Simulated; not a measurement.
# Two runs on LaNi₂Si₂

System: LaNi₂Si₂ (5 atoms in the cell).
Method of run 1: DFT r2SCAN, scalar-relativistic, plane waves, PAW, spin-polarised.

Text and figures count atoms from 1; the logs count them from 0 in places.

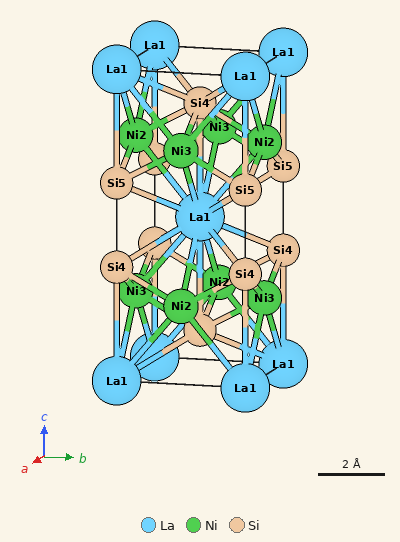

The structure as given in the input (ball-and-stick view of the cell 2 times as large as that of the calculation, set on its symmetry axes, seen slightly off an axis; atoms are numbered from 1 in the order of the input).

## Input file, run 1
```yaml
crystal:
  lattice:
    - [-2.0496422474, 2.0496422474, 4.8429333774]
    - [2.0496422474, -2.0496422474, 4.8429333774]
    - [2.0496422474, 2.0496422474, -4.8429333774]
  atoms:
    - { symbol: La, position: [0.0, 0.0, 0.0] }
    - { symbol: Ni, position: [0.75, 0.25, 0.5], spin: 0.8 }
    - { symbol: Ni, position: [0.25, 0.75, 0.5], spin: -0.8 }
    - { symbol: Si, position: [0.3647068859, 0.3647068859, 0.0] }
    - { symbol: Si, position: [0.6352931141, 0.6352931141, 0.0] }
basis:
  ecutwfc: 500
  ecutrho_ratio: 4
kpoints:
  mp_grid: { grid: [10, 10, 10] }
hamiltonian:
  xc: r2scan
scf:
  occupations: { method: gaussian, width: 0.05 }
output:
  forces: true
  stress: true
  eigenvalues: true
  populations: true
  write_density: true
  write_potential: true
  elf: true
  volumetric_format: npy
magnetization:
  spin_polarized: true
```

Launched with:
```bash
dft run input.yaml --threads 4 --pin off --max-ram 8192MiB --backend cpu --events-out ev --progress --plain --runs-dir out
```

Hardware: 4 threads of Arm Neoverse V2, 24 GiB of memory available, shared host.

## Output, shortened to warnings, some set-up lines, iterations and results (run 1)
```
WARN: the starting moments were not kept: the SCF closed with an absolute magnetisation of 2.8e-5 μB, where they sum to 1.6 μB in size (2 sites). That is at most 0.1 of that sum. Measured as dr2_m measures the in/out step, that magnetisation stands 5.3e-10 eV from none, at or under the dr2_threshold of 1.0e-7 eV: it is no larger than a step whose dr2_m would equal this threshold. The system may …
Basis set: ecut = 500 eV, 2097 PW (Γ), exchange–correlation on 180×180×180 points (64 copies of the dense FFT grid, shifted against one another)
Symmetry: 8 space group operations
k-points: 102 of 1000 (time reversal used)
Initial density: superposition of atomic densities (chi_scale 0.1, normalization cell, long waves kept (reshape's long-wave potential 0.00 eV rms))
[...]
SCF iter   1: F=—  HF=-19237.494055 eV  |F-HF|=—  |Δ(HF+E_count)|=         —  Δρ=6.73e-2 (↑6.73e-2 ↓6.73e-2)  dr2=1.15e1  dr2_τ=1.90e-2  dr2_m=8.86e-2  M=-0.000 μB ∫|m|=1.475 …
SCF iter   2: F=—  HF=-19233.673762 eV  |F-HF|=—  |Δ(HF+E_count)|=    3.82e0  Δρ=2.30e-2 (↑2.30e-2 ↓2.30e-2)  dr2=6.41e-1  dr2_τ=1.01e-2  dr2_m=9.15e-2  M=-0.000 μB …
SCF iter   3: F=—  HF=-19234.847989 eV  |F-HF|=—  |Δ(HF+E_count)|=    1.17e0  Δρ=1.68e-2 (↑1.68e-2 ↓1.68e-2)  dr2=2.90e-1  dr2_τ=1.56e-3  dr2_m=9.98e-2  M=-0.000 μB …
SCF iter   4: F=—  HF=-19236.286838 eV  |F-HF|=—  |Δ(HF+E_count)|=         —  Δρ=2.80e-2 (↑2.80e-2 ↓2.80e-2)  dr2=4.82e-1  dr2_τ=2.82e-3  dr2_m=4.67e-1  M=-0.000 μB …
SCF iter   5: F=—  HF=-19236.742621 eV  |F-HF|=—  |Δ(HF+E_count)|=   4.56e-1  Δρ=2.39e-2 (↑2.39e-2 ↓2.39e-2)  dr2=2.96e-1  dr2_τ=1.99e-3  dr2_m=3.71e-1  M=-0.000 μB …
[... 12 lines ...]
SCF iter  18: F=—  HF=-19237.275000 eV  |F-HF|=—  |Δ(HF+E_count)|=   6.84e-8  Δρ=4.57e-6 (↑4.57e-6 ↓4.27e-6)  dr2=4.29e-8  dr2_τ=8.56e-11  dr2_m=7.20e-10  M=-0.000 μB …
SCF iter  19: F=—  HF=-19237.275000 eV  |F-HF|=—  |Δ(HF+E_count)|=   1.77e-9  Δρ=3.66e-6 (↑3.64e-6 ↓3.66e-6)  dr2=2.30e-8  dr2_τ=7.44e-11  dr2_m=4.78e-10  M=-0.000 μB …
SCF iter  20: F=—  HF=-19237.275000 eV  |F-HF|=—  |Δ(HF+E_count)|=   4.63e-9  Δρ=2.98e-6 (↑2.94e-6 ↓2.98e-6)  dr2=2.21e-8  dr2_τ=3.55e-11  dr2_m=1.57e-10  M=-0.000 μB …
SCF iter  21: F=-19237.275000 eV  HF=-19237.275000 eV  |F-HF|=5.82e-9  |Δ(HF+E_count)|=  6.98e-10  Δρ=1.94e-6 (↑1.93e-6 ↓1.94e-6)  dr2=9.35e-9  dr2_τ=1.43e-11  dr2_m=7.01e-12 …
SCF 1 converged in 21 iterations: F = -19237.275000 eV  dr2 = 9.35e-9
WARN: the starting moments were not kept: the SCF closed with an absolute magnetisation of 2.8e-5 μB, where they sum to 1.6 μB in size (2 sites). That is at most 0.1 of that sum. Measured as dr2_m measures the in/out step, that magnetisation stands 5.3e-10 eV from none, at or under the …
SCF converged after 21 iterations
Magnetization: -0.0000 μB (27.5000 up, 27.5000 down)
Absolute magnetization: 0.0000 μB (∫|ρ↑−ρ↓|, with the PAW one-centre terms)
Spin contamination: 0.0000 ħ² per cell (⟨S²⟩ above its minimum at these occupations)
Per-site moments (μB) at R_I (Å): [(-5.601373613883722e-8, 1.308641818389204), (7.839060105353136e-6, 0.9617031648213746), (-9.317335353907567e-6, 0.9617031648213746), (-3.469656987885892e-8, 0.9617031648213746), (-3.469656991274743e-8, 0.9617031648213746)]
Free energy (F): -19237.275000 eV
Harris-Foulkes:  -19237.275000 eV  (|F-HF|=5.82e-9)
Internal energy: -19237.270271 eV  (E = F + TS)
E sigma→0 (E₀):  -19237.272636 eV
Entropy (-TS):   -0.004729 eV (-0.946 meV/atom)
Fermi energy:    13.257104 eV
--- Per-component energies (eV) ---
  E_band       = -749.579193
  E_kinetic    = 845.980287
  E_local      = -10215.573566  (includes V_loc(G=0)·N_el)
  E_nonlocal   = 1424.524755
  E_hartree    = 4430.045398
[...]
```

For run 2 the input was changed thus:
```diff
-    - { symbol: Ni, position: [0.25, 0.75, 0.5], spin: -0.8 }
+    - { symbol: Ni, position: [0.25, 0.75, 0.5], spin: 0.8 }
-  xc: r2scan
+  xc: lda
-  eigenvalues: true
-  populations: true
```

What does this change do to the results?

The total energies belong to different methods, so their difference says nothing on which is more stable or more accurate. The pressure goes from 0.02 to −6.24 GPa. The largest force goes from 0.009 to 0.129 eV/Å. The functional changes from r2SCAN to LDA. The SCF takes 14 iterations against 21. On the same kind of shared host run 2 took about 0.11 times as long.

## Output, shortened to warnings, some set-up lines, iterations and results (run 2)
```
WARN: the starting moments were not kept: the SCF closed with an absolute magnetisation of 1.8e-6 μB, where they sum to 1.6 μB in size (2 sites). That is at most 0.1 of that sum. Measured as dr2_m measures the in/out step, that magnetisation stands 1.7e-12 eV from none, at or under the dr2_threshold of 1.0e-7 eV: it is no larger than a step whose dr2_m would equal this threshold. The system may …
Basis set: ecut = 500 eV, 2097 PW (Γ)
Symmetry: 16 space group operations
k-points: 102 of 1000
Initial density: superposition of atomic densities (chi_scale 0.1, normalization cell, long waves kept (reshape's long-wave potential 0.00 eV rms))
[...]
SCF iter   1: F=—  HF=-18846.877046 eV  |F-HF|=—  |Δ(HF+E_count)|=         —  Δρ=8.95e-2 (↑8.47e-2 ↓8.95e-2)  dr2=1.95e1  dr2_m=1.16e-1  M=1.484 μB ∫|m|=1.610 μB  β_m=0.30  …
SCF iter   2: F=—  HF=-18840.271613 eV  |F-HF|=—  |Δ(HF+E_count)|=    6.61e0  Δρ=5.00e-2 (↑1.30e-2 ↓5.00e-2)  dr2=1.14e0  dr2_m=4.87e-1  M=0.859 μB ∫|m|=0.887 μB  β_m=0.27  …
SCF iter   3: F=—  HF=-18841.559673 eV  |F-HF|=—  |Δ(HF+E_count)|=    1.29e0  Δρ=3.26e-2 (↑1.93e-2 ↓3.26e-2)  dr2=2.66e-1  dr2_m=4.47e-1  M=0.751 μB ∫|m|=0.784 μB  β_m=0.47  …
SCF iter   4: F=—  HF=-18843.189727 eV  |F-HF|=—  |Δ(HF+E_count)|=    1.63e0  Δρ=4.60e-2 (↑7.70e-3 ↓4.60e-2)  dr2=1.09e0  dr2_m=4.86e-1  M=0.279 μB ∫|m|=0.314 μB  β_m=0.26  …
SCF iter   5: F=—  HF=-18843.830669 eV  |F-HF|=—  |Δ(HF+E_count)|=   6.41e-1  Δρ=1.98e-2 (↑1.98e-2 ↓1.47e-2)  dr2=6.14e-2  dr2_m=2.10e-1  M=0.172 μB ∫|m|=0.211 μB  β_m=0.35  …
[... 5 lines ...]
SCF iter  11: F=—  HF=-18844.268156 eV  |F-HF|=—  |Δ(HF+E_count)|=   2.29e-6  Δρ=9.38e-5 (↑9.38e-5 ↓3.64e-5)  dr2=3.15e-6  dr2_m=2.97e-6  M=0.000 μB ∫|m|=0.001 μB  β_m=0.98  …
SCF iter  12: F=—  HF=-18844.268156 eV  |F-HF|=—  |Δ(HF+E_count)|=   1.01e-7  Δρ=3.40e-6 (↑3.40e-6 ↓1.96e-6)  dr2=2.01e-8  dr2_m=8.53e-10  M=0.000 μB ∫|m|=0.000 μB  β_m=0.99  …
SCF iter  13: F=—  HF=-18844.268156 eV  |F-HF|=—  |Δ(HF+E_count)|=  8.22e-10  Δρ=2.44e-6 (↑2.23e-6 ↓2.44e-6)  dr2=1.30e-8  dr2_m=1.25e-11  M=0.000 μB ∫|m|=0.000 μB  β_m=0.98  …
SCF iter  14: F=-18844.268156 eV  HF=-18844.268156 eV  |F-HF|=2.80e-10  |Δ(HF+E_count)|=  5.68e-10  Δρ=3.46e-7 (↑3.46e-7 ↓3.27e-7)  dr2=2.47e-10  dr2_m=1.30e-12  M=0.000 μB …
SCF 1 converged in 14 iterations: F = -18844.268156 eV  dr2 = 2.47e-10
WARN: the starting moments were not kept: the SCF closed with an absolute magnetisation of 1.8e-6 μB, where they sum to 1.6 μB in size (2 sites). That is at most 0.1 of that sum. Measured as dr2_m measures the in/out step, that magnetisation stands 1.7e-12 eV from none, at or under the …
SCF converged after 14 iterations
Magnetization: 0.0000 μB (27.5000 up, 27.5000 down)
Absolute magnetization: 0.0000 μB (∫|ρ↑−ρ↓|, with the PAW one-centre terms)
Spin contamination: 0.0000 ħ² per cell (⟨S²⟩ above its minimum at these occupations)
Per-site moments (μB) at R_I (Å): [(1.8148574857008872e-7, 1.308641818389204), (5.216095386975138e-7, 0.9617031648213746), (5.216095386348481e-7, 0.9617031648213746), (4.5457765627361004e-8, 0.9617031648213746), (4.5457765657835456e-8, 0.9617031648213746)]
Free energy (F): -18844.268156 eV
Harris-Foulkes:  -18844.268156 eV  (|F-HF|=2.80e-10)
Internal energy: -18844.262794 eV  (E = F + TS)
E sigma→0 (E₀):  -18844.265475 eV
Entropy (-TS):   -0.005361 eV (-1.072 meV/atom)
Fermi energy:    12.963371 eV
--- Per-component energies (eV) ---
  E_band       = -705.241440
  E_kinetic    = 847.923458
  E_local      = -10211.815028  (includes V_loc(G=0)·N_el)
  E_nonlocal   = 1429.473767
  E_hartree    = 4411.621177
[...]
```

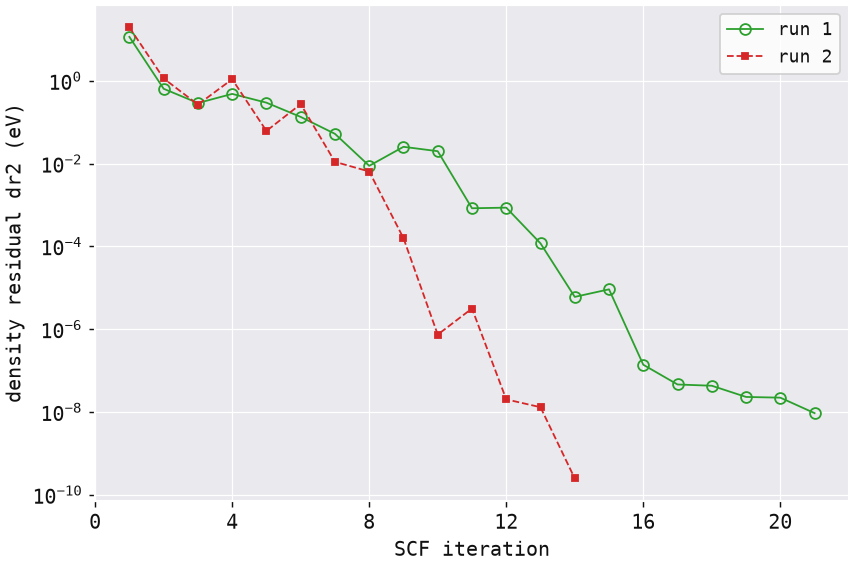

Convergence of the two runs: density residual dr2 against the SCF iteration. Run 1 takes 21 iterations in all, and run 2 takes 14.

## The two runs side by side

```tsv
quantity	run 1	run 2
outcome	converged	converged
free energy per atom (eV)	−3847.4550	−3768.8536
energy per atom, smearing taken to zero (eV)	−3847.4545	−3768.8531
gap on the mesh (eV)	0.00	–
net moment of the cell (μB)	0.00	0.00
absolute moment of the cell (μB)	0.00	0.00
pressure (GPa)	0.02	−6.24
largest force (eV/Å)	0.009	0.129
SCF iterations	21	14
irreducible k-points	102	102
plane waves at Γ	2097	2097
wall time (shared host)	2.9 min	19 s
```

For both runs: Warnings: starting moments were lost or changed. For run 2: The cell is under a tension of 6.2 GPa at this level, so it is not at its volume of zero pressure.
